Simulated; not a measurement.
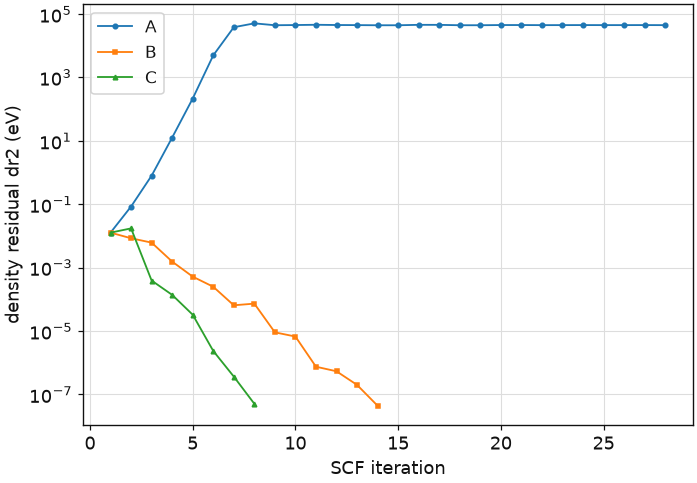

The same cell was run with different SCF settings; each curve is one run.
System: K$_{4}$ZnAs$_{2}$ (P1, 7 atoms in the cell).
Method: DFT, PBE, PAW, plane waves, scalar-relativistic; cutoff 420 eV, 4×4×3 k-mesh, Fermi–Dirac smearing of 0.05 eV.
All start from atomic densities corrected by a trained network.
Iteration limit: 100.

A: linear mixing, beta 0.9, no preconditioner
B: Anderson, beta 0.02, history 8, no preconditioner
C: Anderson, beta 0.5, history 8, no preconditioner

### How did each run end?

Run C converged in 8 iterations. Run B converged in 14 iterations. Run A was cut off by the time limit at iteration 28 (the residual grew by about 7 orders of magnitude and ended in a two-step oscillation of the energy, not drawn).

### Which setting needs the fewest iterations here?

Run C (Anderson, beta 0.5, history 8, no preconditioner), with 8 against 14 for the next.

The converged runs agree in energy within 1 meV per atom.

Run times: 3 timed runs behind this (inputs of 7 atoms; 1 unconverged or failed) lasted 15 s to 12 min of wall time each, on 2 threads of Arm Neoverse V1. The hosts were shared with other jobs. The program was a development build.
